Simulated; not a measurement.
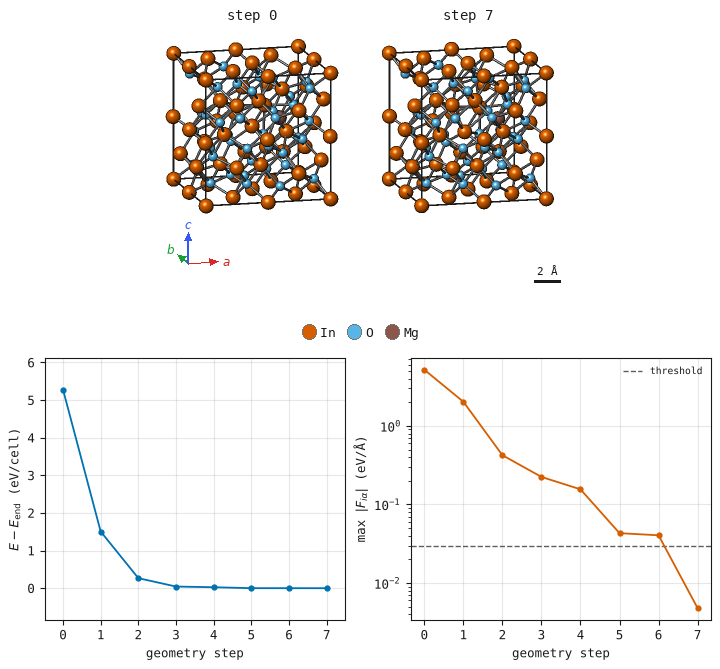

First and last geometry of a relaxation of a defect cell of composition In32O48Mg, with the history of the run. The picture is a ball-and-stick view of the cell of the calculation (origin shifted), seen slightly off an axis.

The calculation used DFT, PBEsol, PAW, plane waves. Set-up: plane-wave cutoff 420 eV; k-point mesh 1 × 1 × 1; mesh shifted by (0.25, 0.25, 0.25); no spin polarisation; atoms relaxed in a fixed cell; force threshold 0.03 eV/Å; at most 80 steps.

### Read the history and describe the run.

It converged. The largest move is that of an In atom, 0.61 Å along [−1 −1 −1]. By element the largest moves are In 0.61 Å, Mg 0.37 Å, O 0.18 Å. The lattice vectors keep their values. Among the contacts that change: In–In 2.343 → 2.773 Å, In–Mg 2.285 → 2.687 Å, In–In 2.390 → 2.790 Å, In–In 2.386 → 2.764 Å. Bond angles that change, for instance: In–O–In 123.4° → 147.6°, In–O–In 124.0° → 147.0°, In–O–Mg 124.9° → 147.0°. The energy falls by 5.279 eV per cell of the calculation in 7 geometry steps. Largest force component: 5.2 eV/Å at the start, 0.0048 eV/Å at the end.

```tsv
step	E − E(0), meV/atom	largest force component, eV/Å
0	0.00	5.1832
1	-46.57	2.0283
2	-61.88	0.4236
3	-64.62	0.2241
4	-64.85	0.1558
5	-65.16	0.0431
6	-65.16	0.0405
7	-65.17	0.0048
```

Cost: the PBEsol relaxation behind this (81 atoms in its input) needed 6.7 s of wall time on one NVIDIA GB200 GPU, with 8 threads of Arm Neoverse V2. The command was `dft run in.yaml --threads 8 --pin off --max-ram 118750MiB --runs-dir r --events-out ev --progress --plain --backend cuda --devices 0, --max-vram 170GiB`. The host was shared, and the program was a development build.
